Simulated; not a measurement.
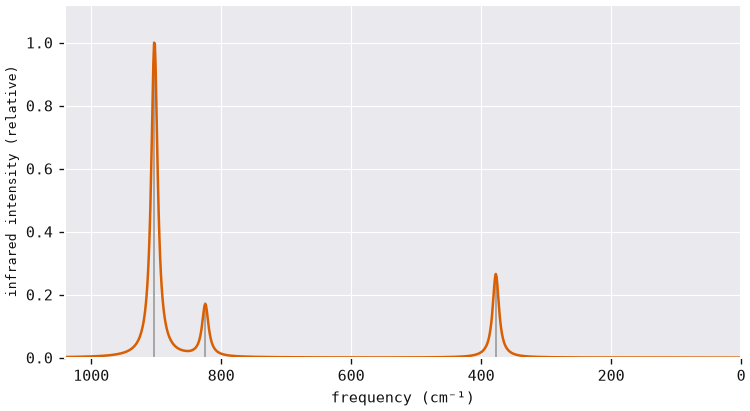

The plot gives the computed infrared spectrum of the zone-centre phonons for SiO₂, space group P4_2/nmc (No. 137) (cell built by us, not taken from a database). Lines are broadened by Lorentzians of 12 cm⁻¹ full width; the spectrum is scaled to its strongest line. These are zero-field (TO) frequencies; inactive modes don't show.

Structure:
```
CELL_PARAMETERS angstrom
2.82051 0.00000 0.00000
0.00000 2.82051 0.00000
0.00000 0.00000 8.64588
ATOMIC_POSITIONS crystal
Si 0.00000 0.00000 0.00000
Si 0.50000 0.50000 0.50000
O 0.00000 0.50000 0.40119
O 0.00000 0.50000 0.90119
O 0.50000 0.00000 0.59881
O 0.50000 0.00000 0.09881
```

Computed with an electronic-structure code: perturbation theory at the zone centre of a relaxed insulator, optical modes (intensities summed over a level), dielectric tensors and Born charges, a negative frequency is imaginary, spin-unpolarised plane waves. Level: PBEsol.

- periodic directions: 3
- potentials: PAW
- wave cutoff: 420 eV
- k mesh: 8×8×2

> Which are the strongest infrared lines?

The strongest infrared line is at 902.7 cm⁻¹, followed by 377.4 (26 % of it) and 824.4 (16 % of it).

Keep in mind: empty bands loosely converged; reference bands not vouched for.

The computed values:

```json
{"frequency (cm⁻¹)": "46.3", "degeneracy": "1", "infrared ((debye/Å)²/amu)": "0"}
{"frequency (cm⁻¹)": "49.0", "degeneracy": "2", "infrared ((debye/Å)²/amu)": "0"}
{"frequency (cm⁻¹)": "377.4", "degeneracy": "2", "infrared ((debye/Å)²/amu)": "18.5"}
{"frequency (cm⁻¹)": "379.3", "degeneracy": "2", "infrared ((debye/Å)²/amu)": "0"}
{"frequency (cm⁻¹)": "597.8", "degeneracy": "1", "infrared ((debye/Å)²/amu)": "0"}
{"frequency (cm⁻¹)": "602.2", "degeneracy": "1", "infrared ((debye/Å)²/amu)": "0"}
{"frequency (cm⁻¹)": "824.4", "degeneracy": "1", "infrared ((debye/Å)²/amu)": "11.5"}
{"frequency (cm⁻¹)": "902.7", "degeneracy": "2", "infrared ((debye/Å)²/amu)": "70.1"}
{"frequency (cm⁻¹)": "904.6", "degeneracy": "2", "infrared ((debye/Å)²/amu)": "0"}
{"frequency (cm⁻¹)": "912.8", "degeneracy": "1", "infrared ((debye/Å)²/amu)": "0"}
```

The PBEsol phonon run behind this took 40 s of wall time on one NVIDIA H100 GPU, with 2 threads of AMD EPYC 7R13 (Zen 3). The host was shared, and the program was a development build.
